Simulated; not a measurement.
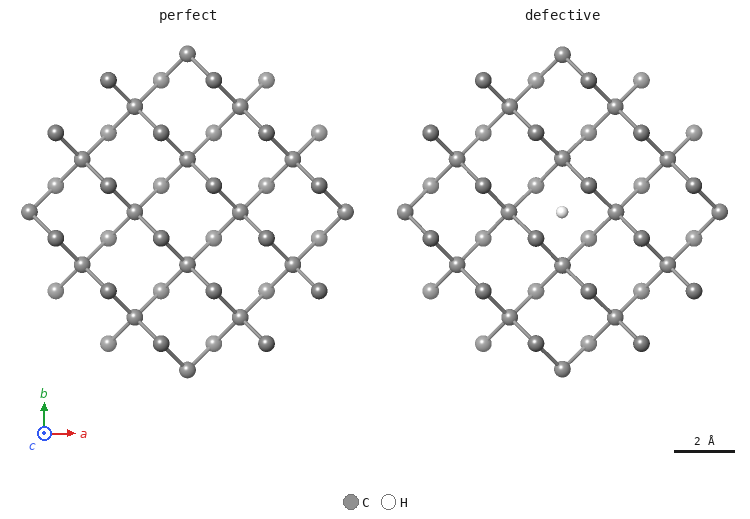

Left: perfect C. Right: the same region with one point defect, after relaxing the atoms in a supercell of 64 sites. Style: ball-and-stick. Shown: the atoms within 5.4 Å of one point, in a slice 3.4 Å thick across the line of sight, along the c axis.

All numbers below come from DFT, PBEsol, PAW, plane waves. Settings: plane-wave cutoff 420 eV; k-point mesh 1 × 1 × 1; mesh shifted by (0.25, 0.25, 0.25); collinear spin. Fermi-Dirac smearing of 0.01 eV. The axes drawn are those of the host's conventional cell.

What kind of defect was made?

Answer. An extra hydrogen atom is put between the host's atoms (an interstitial).

The charge state of the cell is 0.

How does the lattice respond?

Answer. The H atom starts at a place that has, in the undisturbed host, about 10 C at 1.54 to 1.78 Å around it and ends with 10 C at 1.54 to 1.82 Å. Of the host's atoms, a carbon atom moves furthest from its site, by 0.03 Å. The cell's net moment is 1.00 μB.

Limits of the set-up: the periodic images lie only 7.1 Å apart, so the values are limited by the cell's size.

Time and hardware: the PBEsol relaxation behind this (65 atoms in its input) took 2.7 s (wall time) on one NVIDIA GB200 GPU, with 8 threads of Arm Neoverse V2. The machine was shared with other jobs. The program was a development build.
